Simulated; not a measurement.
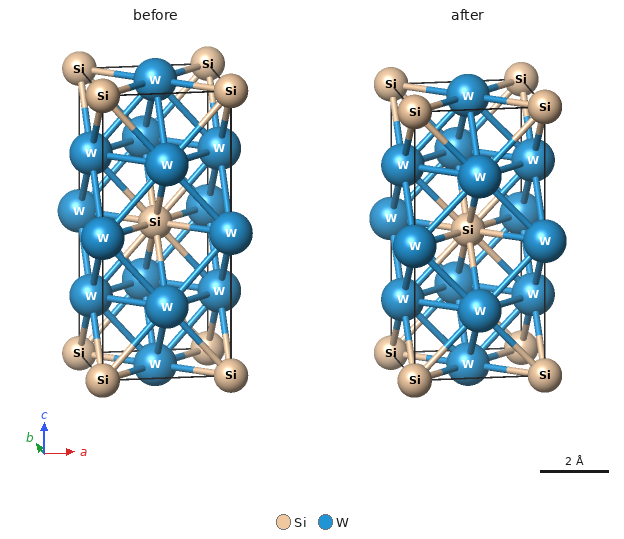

The structure of solid SiW$_{3}$ (built on the TiAl3 (D0_22)_139 type) (coarse preliminary run) before (left) and after (right) a relaxation, at one scale.

The picture is a ball-and-stick view of the conventional cell (2 times the calculation's cell), seen slightly off an axis. Lengths and directions refer to the drawn axes.

Case: TiAl3 (D0_22) type (I4/mmm, No. 139).

Computed with DFT PBE, scalar-relativistic, plane waves, PAW.

Input
```yaml
crystal:
  lattice:
    - [-1.9195738389, 1.9195738389, 4.2878792247]
    - [1.9195738389, -1.9195738389, 4.2878792247]
    - [1.9195738389, 1.9195738389, -4.2878792247]
  atoms:
    - { symbol: Si, position: [0.0, 0.0, 0.0] }
    - { symbol: W, position: [0.5, 0.5, 0.0] }
    - { symbol: W, position: [0.25, 0.75, 0.5] }
    - { symbol: W, position: [0.75, 0.25, 0.5] }
basis:
  ecutwfc: 420
kpoints:
  mp_grid: { grid: [6, 6, 6] }
hamiltonian:
  xc: pbe
scf:
  occupations: { method: gaussian, width: 0.1 }
  lower_state_search: "off"
output:
  forces: true
  stress: true
  eigenvalues: true
relax:
  adjacent_minimum: "off"
  f_tol: 0.04
  max_steps: 70
  cell: { stress_tol: 0.4 }
```

Launched with:
```bash
dft run input.yaml --threads 1 --pin off --max-ram 2560MiB --backend cpu --events-out ev --progress --plain --runs-dir out
```

Question: Describe what moved and what it gained.

Answer: The atoms keep their places relative to the cell (all moves are under 0.005 Å). Cell: a = b 3.839 → 3.897 Å (+1.5 %), c 8.576 → 8.092 Å (−5.6 %). Volume −2.8 %. Near-neighbour distances that change, for instance: Si1–W3 2.878 → 2.809 Å, W2–W3 2.878 → 2.809 Å, W3–W4 2.715 → 2.756 Å, Si1–W2 2.715 → 2.756 Å. The space group stays I4/mmm (No. 139). After 7 accepted moves (9 points after the start) the energy has fallen by 73.4 meV per cell of the calculation. All forces vanish by symmetry, so only the cell relaxes. The pressure goes from −7.41 to −0.01 GPa. The line search rejected the trial step at point 1 of the run, counted from 0. At 1 point the geometry stayed and the basis and grid were re-selected for the new cell (energy shift of 0.4 meV per cell of the calculation at most each time).

Run time: the PBE cell relaxation behind this (4 atoms in its input) needed 49 s (wall time) on one thread of Intel Xeon Platinum 8259CL (Skylake/Cascade Lake), with a peak memory of 0.41 GiB. The host was shared, so the time is rough. The program was a development build.
